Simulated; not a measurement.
**Single-point calculation of Nb**

- system: Nb (Im-3m, 2 atoms in the cell)
- method: DFT, PBEsol, all-electron LAPW, scalar-relativistic, no spin polarisation

It belongs to a series of runs on one base structure; here: bulk in the slab's orientation, LAPW. Figures and captions count atoms from 1; the log counts them from 0 in places.

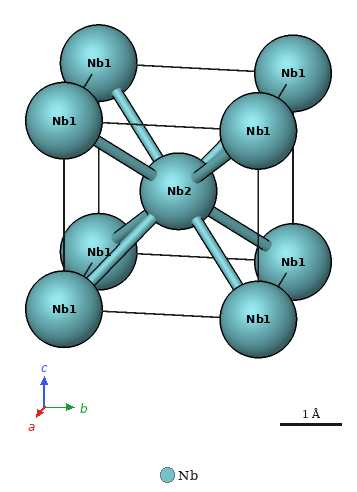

*The input geometry (ball-and-stick view of the cell of the calculation, seen at an oblique angle; atoms are numbered from 1 in the order of the input). An atom can appear more than once, as a periodic image.*

Near neighbours in the periodic cell (some may lie outside the picture): Nb has 8 Nb at 2.83 Å.

## Key numbers

```tsv
quantity	value
outcome	converged
space group (tolerance 0.01 Å)	Im-3m (229)
electrons in bands	58
free energy	−207777.8193 eV
Fermi energy	20.407 eV
pressure	0.05 GPa
largest force (length of the vector)	under 0.001 eV/Å
hardware	2 threads of Arm Neoverse V1, 24 GiB of memory available, shared host
wall time	7.3 s (CPU time 14 s)
peak memory	0.3 GiB
```

## Input
```yaml
crystal:
  lattice:
    - [3.2726221427, 0.0, 0.0]
    - [0.0, 3.2726221427, 0.0]
    - [0.0, 0.0, 3.2726221427]
  atoms:
    - { symbol: Nb, position: [0.0, 0.0, 0.0] }
    - { symbol: Nb, position: [0.5, 0.5, 0.5] }
kpoints:
  mp_grid: { grid: [11, 11, 11] }
scf:
  occupations: { method: fermi_dirac, width: 0.05 }
hamiltonian:
  xc: pbesol
  pseudopotentials: { kind: all_electron, lapw: { basis_error: 0.001 } }
output:
  forces: true
  stress: true
  eigenvalues: true
```

Command:
```bash
dft run input.yaml --threads 2 --pin off --max-ram 4096MiB --backend cpu --events-out ev --progress --plain --runs-dir out
```

## Log
```
LAPW: plane waves up to 7.678 Å⁻¹, error target 1.0e-3 eV per atom; small_component_spin mean_spin; Nb in spheres of 1.417 Å, 29 of its electrons in bands, Dirac shells [] (how accurate: hamiltonian.pseudopotentials.lapw.basis_error, Limitations)
Engine: dft, aarch64-unknown-linux-gnu
Pseudopotentials: kind: all_electron
Pseudopotential: Nb, LAPW, valence charge 29, lapw/all_electron/scalar/gaussian/Nb, Koelling and Harmon's equation, gaussian nucleus
Functional definition: PBEsol
  exchange = pbesol_x
  correlation = pbesol_c
Crystal: 2 atoms, lattice volume = 35.050 Å³
Basis set: ecut = 224.59135455966734 eV, 251 PW (Γ), exchange–correlation at level 2
Bands: 35, of which v1, the nominal top of the filled ones, is band 29 counted from 1 (28 counted from 0)
Symmetry: 96 space group operations
Space group: Im-3m (ITA 229), of the structure as read, at distance tolerance 3.3e-5 Å
k-points: 56 of 1331
Non-local potential: Nb, projectors of the file, none
Initial density: superposition of atomic densities (chi_scale 0.1, normalization cell)
Initial wavefunctions: plane waves of lowest kinetic energy (no species holds an atomic orbital)
Functional: x = pbesol(κ = 0.804, μ = 0.12345679012345678), c = pbesol(β = 0.046)
iter 1 solved again at ethr=7.68e-4 eV; its pass at ethr=1.00e-1 eV (dr2=4.46e-1 eV) is discarded
SCF iter   1: F=—  HF=-207778.754054 eV  |F-HF|=—  |Δ(HF+E_count)|=         —  Δρ=4.31e-2  dr2=4.47e-1  ethr=7.68e-4  ⟨swp⟩=2.3  Hψ=11934  notcnv=0
preconditioner: auto → Kerker (q_TF=auto, 2.967 Å⁻¹)  [metal: Δε(μ)=0.014 eV  Ē_g=5.597 eV  σ=0.050 eV  W_gap=0.07  n_scr=18 (ndim 8)  ℏωp=19.8 eV  f_vac=0.000  D(μ)=2.64/eV (n_scr^D=26)]
SCF iter   2: F=—  HF=-207777.867365 eV  |F-HF|=—  |Δ(HF+E_count)|=   8.87e-1  Δρ=1.94e-2  dr2=1.06e-1  ethr=7.68e-4  ⟨swp⟩=2.0  Hψ=6218  notcnv=0
SCF iter   3: F=—  HF=-207777.820635 eV  |F-HF|=—  |Δ(HF+E_count)|=         —  Δρ=1.03e-2  dr2=3.56e-2  ethr=1.82e-4  ⟨swp⟩=2.0  Hψ=5821  notcnv=0  defer=1
the basis was enlarged: its passes take 176.6 KiB over the memory plan, 2 of 2 planned eigensolver slots
SCF iter   4: F=—  HF=-207777.818700 eV  |F-HF|=—  |Δ(HF+E_count)|=   1.94e-3  Δρ=4.12e-3  dr2=6.98e-3  ethr=6.13e-5  ⟨swp⟩=2.0  Hψ=5719  notcnv=0
iter 5 solved again at ethr=7.75e-7 eV; its pass at ethr=1.20e-5 eV (dr2=4.49e-4 eV) is discarded
SCF iter   5: F=—  HF=-207777.819332 eV  |F-HF|=—  |Δ(HF+E_count)|=   6.32e-4  Δρ=1.09e-3  dr2=4.49e-4  ethr=7.75e-7  ⟨swp⟩=2.0  Hψ=9907  notcnv=0
SCF iter   6: F=—  HF=-207777.819320 eV  |F-HF|=—  |Δ(HF+E_count)|=   1.18e-5  Δρ=2.33e-4  dr2=1.05e-5  ethr=7.74e-7  ⟨swp⟩=2.0  Hψ=5906  notcnv=0
SCF iter   7: F=-207777.819320 eV  HF=-207777.819320 eV  |F-HF|=3.90e-8  |Δ(HF+E_count)|=   2.38e-7  Δρ=1.95e-5  dr2=5.32e-8  ethr=1.81e-8  ⟨swp⟩=2.0  Hψ=5906  notcnv=0
SCF 1 converged in 7 iterations: F = -207777.819320 eV  dr2 = 5.32e-8
```

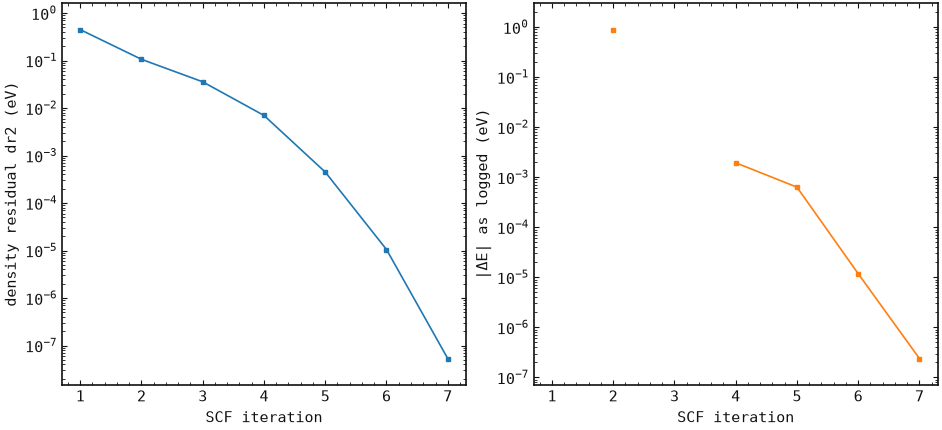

*Convergence of the self-consistent field: density residual dr2 and size of the energy change against the SCF iteration.*

The residual falls at every step.

```
SCF converged after 7 iterations
Free energy (F): -207777.819320 eV
Harris-Foulkes:  -207777.819320 eV  (|F-HF|=3.90e-8)
Internal energy: -207777.792208 eV  (E = F + TS)
E sigma→0 (E₀):  -207777.805764 eV
Entropy (-TS):   -0.027113 eV (-13.556 meV/atom)
Fermi energy:    20.406903 eV
--- Per-component energies (eV) ---
  E_band       = -7353.173059
  E_kinetic    = 214945.815188
  E_xc         = -6365.648191
  E_electrostatic = -416357.959205  (all electrons and nuclei)
  E_smearing   = -0.027113  (= −TS)
  E_closure    = 0.000000  (closes the sum)
  E_atoms      = -207756.008578  (free atoms, spherical and without spin; not in F)
  Σ components = -207777.819320   (vs F -207777.819320, Δ=0.00e0)
  Basis errors (estimates in eV, not in F): energy 2.3e-4 per atom: plane waves 1.9e-4 (1.0e-4 summed), levels above the bands 2.1e-46, relativity 1.9e-8, radial functions 4.4e-5, core shells 1.6e-7; eigenvalues (radial functions only) 1.2e-6; not estimated: angular momenta, meshes, grids; target (lapw.basis_error) 1.0e-3; muffin-tin radii Nb 1.417 Å
--- Forces (eV/Å), atoms counted from 1 ---
  atom   1  Nb    -0.00000000    -0.00000000    -0.00000000
  atom   2  Nb    -0.00000000     0.00000000    -0.00000000
  max |Σ_I F_I| component: 1.33e-30 eV/Å
--- Stress (GPa, compression-positive) ---
        0.046067       0.000000       0.000000
        0.000000       0.046067      -0.000000
        0.000000      -0.000000       0.046067
  P = ⅓ Tr σ = 0.0461 GPa (0.461 kbar)
--- Band table (eV; the first three rows and the last of 56) ---
  k-point 0: bands = ["-321.6136", "-321.6136", "-321.6136", "-321.6136", "-321.6136", "-321.6136", "-171.4795", "-171.4795", "-171.4795", "-171.4795", "-171.4636", "-171.4636", "-171.4636", "-171.4636", "-171.4636", "-171.4636", "-33.7841", "-33.3131", "-10.0673", "-10.0673", "-10.0673", "-9.0509", "-9.0509", "-9.0509", "14.4393", "16.5233", "16.5233", "20.7798", "20.7798", "20.7798", "23.7822", "23.7822", "26.2554", "26.2554", "26.2554"]
  k-point 1: bands = ["-321.6136", "-321.6136", "-321.6136", "-321.6136", "-321.6136", "-321.6136", "-171.4795", "-171.4795", "-171.4795", "-171.4795", "-171.4636", "-171.4636", "-171.4636", "-171.4636", "-171.4636", "-171.4636", "-33.7732", "-33.3211", "-10.0701", "-10.0462", "-10.0462", "-9.0970", "-9.0708", "-9.0708", "14.6165", "16.6173", "16.6787", "20.7599", "20.7599", "20.8591", "23.5055", "23.8747", "25.6100", "25.6100", "26.0852"]
  k-point 2: bands = ["-321.6136", "-321.6136", "-321.6136", "-321.6136", "-321.6136", "-321.6136", "-171.4795", "-171.4795", "-171.4795", "-171.4795", "-171.4636", "-171.4636", "-171.4636", "-171.4636", "-171.4636", "-171.4636", "-33.7416", "-33.3448", "-10.0726", "-9.9847", "-9.9847", "-9.2241", "-9.1289", "-9.1289", "15.1234", "16.8981", "17.1036", "20.7264", "20.7264", "21.0949", "22.7775", "24.1364", "24.4553", "24.4553", "25.6155"]
  k-point 55: bands = ["-321.6136", "-321.6136", "-321.6136", "-321.6136", "-321.6136", "-321.6136", "-171.4795", "-171.4795", "-171.4795", "-171.4795", "-171.4636", "-171.4636", "-171.4636", "-171.4636", "-171.4636", "-171.4636", "-33.4858", "-33.4845", "-10.0100", "-9.9118", "-9.9118", "-9.7026", "-9.7026", "-9.6001", "18.8159", "19.0994", "19.0994", "19.5300", "19.5300", "19.6434", "24.6462", "24.6462", "24.6487", "24.6487", "30.2335"]
```
